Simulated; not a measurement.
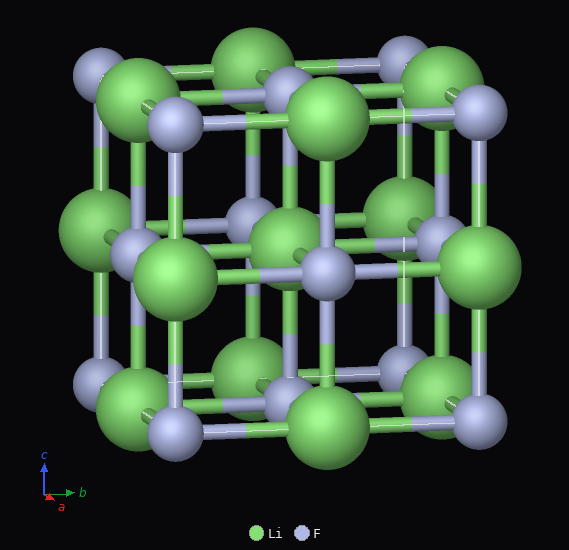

Shown here is a ball-and-stick view of the crystal, taken slightly off an axis. One conventional unit cell is framed, with atoms on its boundary repeated. Cell: a = 4.07 Å, b = 4.07 Å, c = 4.07 Å, α = 90.00°, β = 90.00°, γ = 90.00°.

Origin of the cell: a structure type filled with these elements by a generator (whether the compound takes this form wasn't checked). Earlier steps of the study may have refined or changed the cell and positions. A calculation with the program used it as input.

### State composition, symmetry and coordination.

Formula: LiF. The symmetry is that of Fm-3m (No. 225), on a face-centred cubic lattice. The arrangement is known as rock salt (NaCl type). The cell comprises 4 formula units: 4 Li, 4 F. The neighbours of Li are six F in an octahedral arrangement at about 2.0 Å. Around each F lie six Li in an octahedral arrangement at about 2.0 Å. The bonds build a three-dimensional framework.

Setup: unnamed code, DFT PBE, scalar-relativistic, plane waves, PAW; a 420 eV plane-wave basis, k-points about 0.27 Å⁻¹ apart, Gaussian smearing of 0.02 eV, no spin polarisation.

### What is the electronic character?

An insulator at this level, with a gap of 8.82 eV, direct.

### Predict the Bader charges.

Li +0.90 e; F -0.90 e.

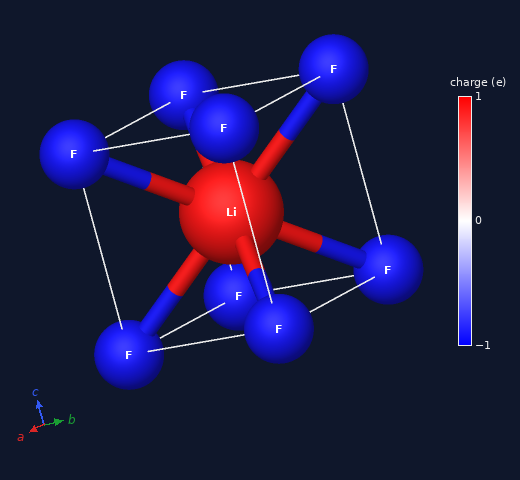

The atoms coloured by those charges. The run's cell of 2 atoms is drawn, so axes and origin can differ from the first picture.

### Does the calculation find this structure at rest?

Yes. All forces vanish to within 0.01 eV/Å. The pressure is -0.1 GPa, close to zero.

Run time: the PBE single point behind this (2 atoms in its input) needed 7.2 s of wall time on one thread of Arm Neoverse V2, with a peak memory of 0.26 GiB. Launch command: `dft run input.yaml --threads 1 --pin off --max-ram 2560MiB --backend cpu --events-out ev --progress --plain --runs-dir out`. The host was shared, so the time is rough. The program was a development build.
